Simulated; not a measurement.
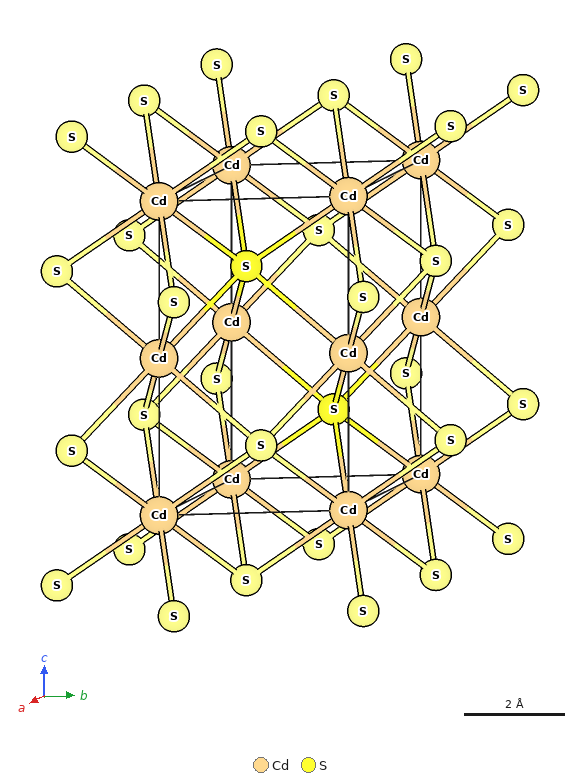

Fig. 1: The structure as given in the input (ball-and-stick view of the cell of the calculation, seen slightly off an axis; neighbours outside the cell are drawn fainter). Near neighbours in the crystal (not all of them lie inside the picture): Cd has 6 S at 2.74 Å; S has 6 Cd at 2.74 Å.

**GW calculation of CdS**

System: CdS (P6₃/mmc, 4 atoms in the cell).
Method: G0W0 on PBE, plane waves, PAW, no spin polarisation.

The structure was built on a prototype by a generator. The geometry comes from this level: r2SCAN. It belongs to a series of runs on one base structure; here: bands and screening cutoff.

### The input
```yaml
crystal:
  lattice:
    - [3.8410415941, 0.0, 0.0]
    - [-1.920520797, 3.3264395975, 0.0]
    - [0.0, 0.0, 6.4452705884]
  atoms:
    - { symbol: Cd, position: [0.0, 0.0, 0.0] }
    - { symbol: Cd, position: [0.0, 0.0, 0.5] }
    - { symbol: S, position: [0.3333333333, 0.6666666667, 0.25] }
    - { symbol: S, position: [0.6666666667, 0.3333333333, 0.75] }
kpoints:
  mp_grid: { grid: [6, 6, 2] }
hamiltonian:
  xc: pbe
scf:
  occupations: { method: fixed }
gw:
  n_empty_bands: 133
  ecut_chi: 80
  qp_bands: [v2, c2]
  qp_kpoints: band_edges
  screening: { model: contour_deformation }
```

Run on 2 threads of Intel Xeon @ 2.90GHz (Ice Lake), 64 GiB of memory available, shared host.

Command:
```bash
dft run input.yaml --threads 2 --pin off --max-ram 3686MiB --backend cpu --events-out ev --progress --plain --runs-dir out
```

### Log
```
Engine: dft, x86_64-unknown-linux-gnu
Pseudopotentials: kind: paw
Pseudopotential: Cd, paw, valence charge 20, recommended cutoff 420 eV (normal), Cd.paw
Pseudopotential: S, paw, valence charge 6, recommended cutoff 420 eV (normal), S.paw
Functional definition: PBE
  parameter kappa = 0.804
  parameter beta = 0.06672455060314922
  exchange = pbe_x(kappa = kappa, mu = beta*pi^2/3)
  correlation = pbe_c(beta = beta)
Crystal: 4 atoms, lattice volume = 82.351 Å³
Basis set: ecut = 420 eV, 1629 PW (Γ)
Bands: 32, of which v1, the nominal top of the filled ones, is band 26 counted from 1 (25 counted from 0)
Symmetry: 24 space group operations
Space group: P63/mmc (ITA 194), of the structure as read, at distance tolerance 4.4e-5 Å
k-points: 14 of 72
Non-local potential: Cd, projectors of the file, l = 0: 3, l = 1: 2, l = 2: 2, l = 3: 1
Non-local potential: S, projectors of the file, l = 0: 2, l = 1: 2, l = 2: 2
PAW form: soft (Blöchl's): semilocal exchange-correlation on the pseudo side does not see the compensation charge
PAW one-centre angular grid: Cd, 590 points (default); XC on 64 Gauss nodes
PAW one-centre angular grid: S, 110 points (default); XC on 64 Gauss nodes
Initial density: superposition of atomic densities (neutral atoms: chi_scale 0, normalization atom), corrected by the library's trained network
Initial wavefunctions: pseudopotential atomic-orbital guess
Functional: x = pbe(κ = 0.804, μ = 0.2195149727645171), c = pbe(β = 0.06672455060314922)
SCF iter   1: F=—  HF=-18314.935370 eV  |F-HF|=—  |Δ(HF+E_count)|=         —  Δρ=1.42e-3  dr2=2.06e-3  ethr=1.77e-3  ⟨swp⟩=4.4  Hψ=1485  notcnv=0  defer=55
preconditioner: auto → Resta (q_TF=auto, 2.527 Å⁻¹)  ε∞=5.4  [insulator: Δε(μ)=0.655 eV  Ē_g=11.725 eV  n_scr=22 (ndim 8)  ℏωp=24.6 eV  f_vac=0.019  ε∞_Penn≈5.4]
SCF iter   2: F=—  HF=-18314.935605 eV  |F-HF|=—  |Δ(HF+E_count)|=   2.34e-4  Δρ=7.31e-4  dr2=5.29e-4  ethr=3.96e-6  ⟨swp⟩=2.1  Hψ=836  notcnv=0  defer=56
SCF iter   3: F=—  HF=-18314.935549 eV  |F-HF|=—  |Δ(HF+E_count)|=   5.52e-5  Δρ=1.79e-4  dr2=4.67e-5  ethr=1.02e-6  ⟨swp⟩=2.0  Hψ=689  notcnv=0  defer=56
SCF iter   4: F=—  HF=-18314.935543 eV  |F-HF|=—  |Δ(HF+E_count)|=   6.69e-6  Δρ=6.73e-5  dr2=3.39e-6  ethr=8.99e-8  ⟨swp⟩=2.0  Hψ=674  notcnv=0  defer=26
SCF iter   5: F=—  HF=-18314.935544 eV  |F-HF|=—  |Δ(HF+E_count)|=   8.92e-7  Δρ=2.75e-5  dr2=4.44e-7  ethr=6.51e-9  ⟨swp⟩=2.2  Hψ=734  notcnv=0  defer=26
SCF iter   6: F=-18314.935544 eV  HF=-18314.935544 eV  |F-HF|=4.12e-8  |Δ(HF+E_count)|=   7.08e-8  Δρ=5.12e-6  dr2=1.61e-8  ethr=1.92e-10  ⟨swp⟩=7.7  Hψ=1653  notcnv=0
SCF 1 converged in 6 iterations: F = -18314.935544 eV  dr2 = 1.61e-8
  greatest PAW one-centre occupation: 1.000 electrons in one spin orbital (limit 2), on the Cd atom at site 1 (counted from 0), in its partial waves of l = 0
```

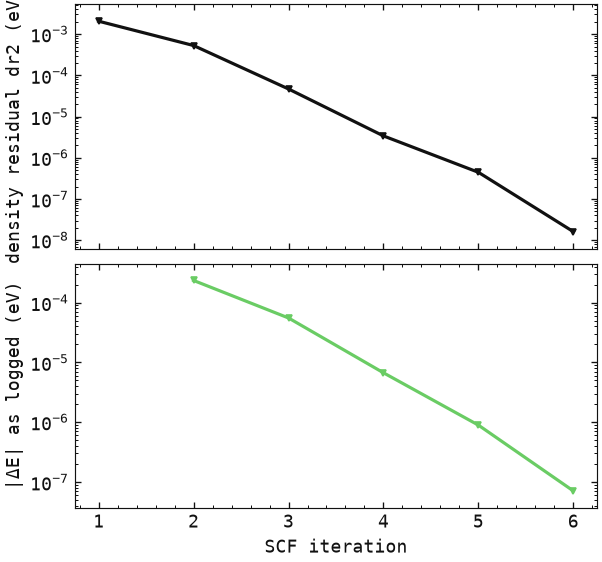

Fig. 2: Convergence of the self-consistent field: density residual dr2 and size of the energy change against the SCF iteration. The residual falls at every step.

```
NSCF: frozen V_eff on 14 k-points
G₀W₀ screening: q 1/14
G₀W₀ screening: q 2/14 (q-point 11)
G₀W₀ screening: q 3/14 (q-point 12)
G₀W₀ screening: q 4/14 (q-point 3)
G₀W₀ screening: q 5/14 (q-point 4)
G₀W₀ screening: q 6/14 (q-point 5)
G₀W₀ screening: q 7/14 (q-point 6)
G₀W₀ screening: q 8/14 (q-point 9)
G₀W₀ screening: q 9/14 (q-point 10)
G₀W₀ screening: q 10/14 (q-point 7)
G₀W₀ screening: q 11/14 (q-point 8)
G₀W₀ screening: q 12/14 (q-point 13)
G₀W₀ screening: q 13/14 (q-point 14)
G₀W₀ screening: q 14/14 (q-point 2)
G₀W₀ self-energy: k 1/13
G₀W₀ self-energy: k 2/13
G₀W₀ self-energy: k 3/13
G₀W₀ self-energy: k 4/13
G₀W₀ self-energy: k 5/13
G₀W₀ self-energy: k 6/13
G₀W₀ self-energy: k 7/13
G₀W₀ self-energy: k 8/13
G₀W₀ self-energy: k 9/13
G₀W₀ self-energy: k 10/13
G₀W₀ self-energy: k 11/13
G₀W₀ self-energy: k 12/13
G₀W₀ self-energy: k 13/13
SCF converged after 6 iterations
Free energy (F): -18314.935544 eV
Harris-Foulkes:  -18314.935544 eV  (|F-HF|=4.12e-8)
Internal energy: -18314.935544 eV  (E = F + TS)
E sigma→0 (E₀):  -18314.935544 eV
Fermi energy:    9.653242 eV
--- Per-component energies (eV) ---
  E_band       = -885.917710
  E_kinetic    = 1223.078545
  E_local      = -7214.439068  (includes V_loc(G=0)·N_el)
  E_nonlocal   = 126.354457
  E_hartree    = 3345.180111
  E_xc         = -547.290219
  E_vxc        = -617.663141  (∫ρ·V_xc dr)
  E_paw        = -9369.342872  (= ΣΔE_a)
  E_vpaw       = -1093.612125  (= ΣTr[D̂ρ^β])
  E_aug_tail   = 0.000032  (compensation charges beyond the density's cutoff)
  E_ewald      = -5878.476530
  E_smearing   = -0.000000  (= −TS)
  E_closure    = -0.000000  (closes the sum)
  Σ components = -18314.935544   (vs F -18314.935544, Δ=0.00e0)
--- Band table (eV; the first three rows and the last of 14) ---
  k-point 0: bands = ["-92.0134", "-92.0129", "-53.1008", "-53.0882", "-53.0872", "-53.0872", "-53.0863", "-53.0863", "-3.1743", "-2.1028", "1.5573", "1.6129", "1.6129", "1.9160", "1.9478", "1.9478", "1.9593", "1.9593", "2.2095", "2.2095", "4.7844", "8.7133", "8.8686", "8.8686", "9.6532", "9.6532", "10.2915", "13.0770", "16.3481", "16.3481", "16.8022", "18.3787"]
  k-point 1: bands = ["-92.0132", "-92.0132", "-53.0945", "-53.0945", "-53.0868", "-53.0868", "-53.0868", "-53.0868", "-2.7053", "-2.7053", "1.8031", "1.8031", "1.8031", "1.8031", "1.8093", "1.8093", "2.0487", "2.0487", "2.0487", "2.0487", "6.1171", "6.1171", "9.2869", "9.2869", "9.2869", "9.2869", "12.7181", "12.7181", "16.3980", "16.3980", "16.8287", "16.8287"]
  k-point 2: bands = ["-92.0134", "-92.0129", "-53.1008", "-53.0881", "-53.0876", "-53.0873", "-53.0866", "-53.0864", "-2.9650", "-2.1200", "1.5684", "1.6244", "1.8324", "1.8817", "1.9132", "1.9770", "2.0097", "2.0529", "2.1765", "2.2055", "4.9989", "7.2269", "8.4936", "8.5042", "8.8807", "9.6350", "11.9090", "14.1060", "14.8861", "15.8021", "17.2188", "17.3580"]
  k-point 13: bands = ["-92.0131", "-92.0131", "-53.0943", "-53.0943", "-53.0877", "-53.0877", "-53.0877", "-53.0877", "-2.0985", "-2.0985", "1.6722", "1.6722", "1.9620", "1.9620", "1.9752", "1.9752", "2.0759", "2.0759", "2.5639", "2.5639", "5.4232", "5.4232", "6.2989", "6.2989", "9.2925", "9.2925", "13.2358", "13.2358", "14.0321", "14.0321", "17.3270", "17.3270"]
--- G₀W₀: contour deformation, 8 samples at zero and on the imaginary axis and 1 off it, 72 q-points, 133 empty bands' worth ---
  eigenvalues of the whole cell's RPA ε∞ on this k-mesh (on a slab, of 1 + 4πα/V) = 10.3292, 10.5391, 10.5391; static W/v taken at q = 0 is 0.095913
  bands read: the sum over 159 bands ends inside a degenerate multiplet in 8 slots, whose members it reads at an even weight; the widest, k=1: bands 159 to 160 (counted from 1) at 1/2 each
  gw.qp_kpoints: band_edges: 13 of 14 stored k-points solved, in 1 pass; an edge of the gap read off the rows below is read off those points alone
    valence top: of the k-points left out ik 9 came nearest to being solved in a further pass, in band 26 (counted from 1, as in the quasiparticle table): it holds the edge there only if its correction is more favourable than any solved in that band by at least 0.941 eV; those differ by 0.143 eV
    conduction bottom: of the k-points left out ik 9 came nearest to being solved in a further pass, in band 28 (counted from 1, as in the quasiparticle table): it holds the edge there only if its correction is more favourable than any solved in that band by at least 2.812 eV; those differ by 0.389 eV
    ik  band        ε_KS         Σx   Σc(E_QP)       V_xc       Z   E_QP_lin       E_QP  E_QP is
     0    25      9.6532   -20.3857     2.4124   -17.7232  0.7476     9.4019     9.4031  root
     0    26      9.6532   -20.3857     2.4124   -17.7232  0.7476     9.4019     9.4031  root
     0    27     10.2915   -10.8785    -3.4497   -14.6750  0.7876    10.6401    10.6384  root
     0    28     13.0770    -7.2385    -3.8966   -11.3493  0.7935    13.2919    13.2911  root
     1    25      9.2869   -19.2920     2.4354   -16.5873  0.7425     9.0161     9.0176  root
     1    26      9.2869   -19.2920     2.4354   -16.5873  0.7425     9.0161     9.0176  root
     1    27     12.7181   -10.5279    -3.8233   -14.7589  0.7756    13.1289    13.1258  root
     1    28     12.7181   -10.5279    -3.8233   -14.7589  0.7756    13.1289    13.1258  root
     2    25      8.8807   -18.5315     2.4792   -15.7748  0.7364     8.6014     8.6032  root
     2    26      9.6350   -20.0189     2.3581   -17.4152  0.7470     9.3882     9.3894  root
     2    27     11.9090   -11.4196    -3.4679   -15.2866  0.7718    12.3109    12.3082  root
     2    28     14.1060    -7.6356    -4.1149   -12.0479  0.7796    14.4053    14.4035  root
     3    25      9.0661   -19.1884     2.4996   -16.3960  0.7407     8.7713     8.7733  root
     3    26      9.0661   -19.1884     2.4996   -16.3960  0.7407     8.7713     8.7733  root
     3    27     13.2661   -10.8456    -4.0091   -15.3308  0.7639    13.7472    13.7421  root
     3    28     13.2661   -10.8456    -4.0091   -15.3308  0.7639    13.7472    13.7421  root
     4    25      8.8353   -19.1282     2.3654   -16.4731  0.7429     8.5438     8.5457  root
     4    26      9.6139   -20.2525     2.4065   -17.5937  0.7470     9.3604     9.3616  root
     4    27     12.7474    -9.8347    -4.1334   -14.4326  0.7685    13.2171    13.2119  root
     4    28     13.2167   -10.1347    -4.0587   -14.6274  0.7672    13.6548    13.6507  root
     5    25      8.6612   -18.9627     2.6212   -16.0111  0.7363     8.3280     8.3309  root
     5    26      8.6612   -18.9627     2.6212   -16.0111  0.7363     8.3280     8.3309  root
     5    27     12.4354    -9.5526    -3.8603   -13.7949  0.7768    12.8200    12.8173  root
     5    28     12.4354    -9.5526    -3.8603   -13.7949  0.7768    12.8200    12.8173  root
     6    25      8.1532   -18.7668     2.1342   -16.3298  0.7446     7.8484     7.8504  root
     6    26      9.6059   -20.4892     2.4419   -17.7907  0.7473     9.3480     9.3493  root
     6    27     12.1921   -11.3668    -3.6315   -15.4415  0.7691    12.6393    12.6353  root
     6    28     13.4188    -9.5980    -4.1089   -14.1225  0.7715    13.8383    13.8344  root
     7    25      8.4718   -18.8212     2.6734   -15.8030  0.7334     8.1238     8.1270  root
     7    26      8.4718   -18.8212     2.6734   -15.8030  0.7334     8.1238     8.1270  root
     7    27     11.7444    -8.9768    -3.7589   -13.0738  0.7839    12.0844    12.0825  root
     7    28     11.7444    -8.9768    -3.7589   -13.0738  0.7839    12.0844    12.0825  root
     8    25      8.7346   -19.1832     2.5278   -16.3200  0.7400     8.3962     8.3991  root
     8    26      8.9782   -19.2205     2.4474   -16.4899  0.7414     8.6932     8.6951  root
     8    27     13.0425    -9.1652    -4.3842   -14.0205  0.7661    13.5196    13.5136  root
     8    28     13.2818   -10.9581    -4.1090   -15.5701  0.7577    13.7904    13.7847  root
    10    25      8.4539   -18.9673     2.3762   -16.2691  0.7426     8.1291     8.1320  root
    10    26      8.6028   -19.4062     2.6151   -16.4459  0.7383     8.2543     8.2575  root
    10    27     11.5624    -9.8266    -3.8000   -14.0248  0.7811    11.9634    11.9606  root
    10    28     14.1650   -10.0633    -4.4752   -15.0587  0.7494    14.6931    14.6852  root
    11    25      8.9462   -19.5756     2.4978   -16.7721  0.7423     8.6384     8.6405  root
    11    26      8.9462   -19.5756     2.4978   -16.7721  0.7423     8.6384     8.6405  root
    11    27     12.5826    -9.4901    -3.9424   -13.8364  0.7743    12.9898    12.9865  root
    11    28     12.5826    -9.4901    -3.9424   -13.8364  0.7743    12.9898    12.9865  root
    12    25      7.6907   -18.3963     2.7621   -15.2457  0.7256     7.2972     7.3022  root
    12    26      7.6907   -18.3963     2.7621   -15.2457  0.7256     7.2972     7.3022  root
    12    27     10.6435    -9.2112    -3.8229   -13.3996  0.7912    11.0110    11.0089  root
    12    28     15.0076   -10.4213    -4.9305   -15.9552  0.7233    15.6216    15.6110  root
    13    25      9.2925   -20.1820     2.4817   -17.4168  0.7456     9.0073     9.0090  root
    13    26      9.2925   -20.1820     2.4817   -17.4168  0.7456     9.0073     9.0090  root
    13    27     13.2358    -9.8028    -4.3724   -14.6911  0.7597    13.7588    13.7518  root
    13    28     13.2358    -9.8028    -4.3724   -14.6911  0.7597    13.7588    13.7518  root
```

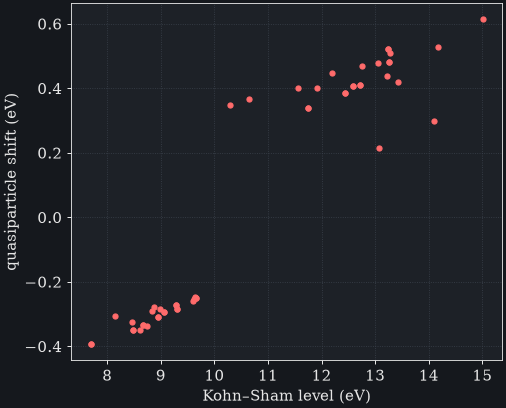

Fig. 3: Quasiparticle corrections (linearised) against the Kohn–Sham levels, for the bands and k-points computed. On this mesh the gap goes from 0.64 to 1.24 eV.

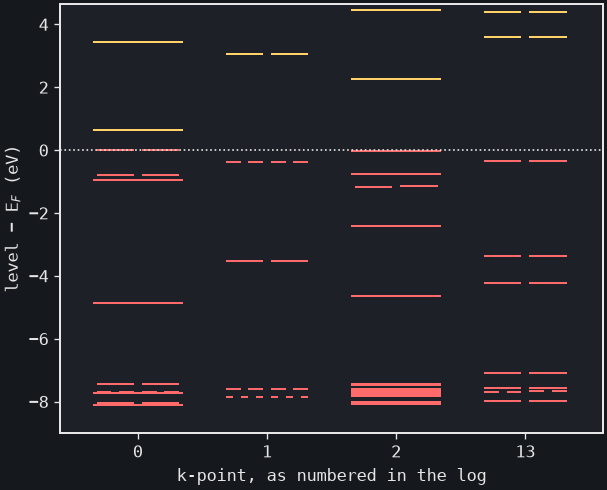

Fig. 4: Kohn–Sham levels near the Fermi level (dotted) at the few k-points that the log prints; levels within 0.02 eV of each other stand side by side. Among these points the highest filled and lowest empty levels are 0.64 eV apart, which is the gap on the mesh.

### Results in brief

- outcome: converged
- space group (tolerance 0.01 Å): P6₃/mmc (194)
- electrons treated: 52
- free energy: −18314.9355 eV
- Fermi energy: 9.653 eV
- gap on the k-point mesh: 0.64 eV
- quasiparticle gap on the mesh: 1.24 eV
- wall time: 46 s (CPU time 88 s)
- peak memory: 0.49 GiB

The GW levels are not extrapolated in basis or mesh.
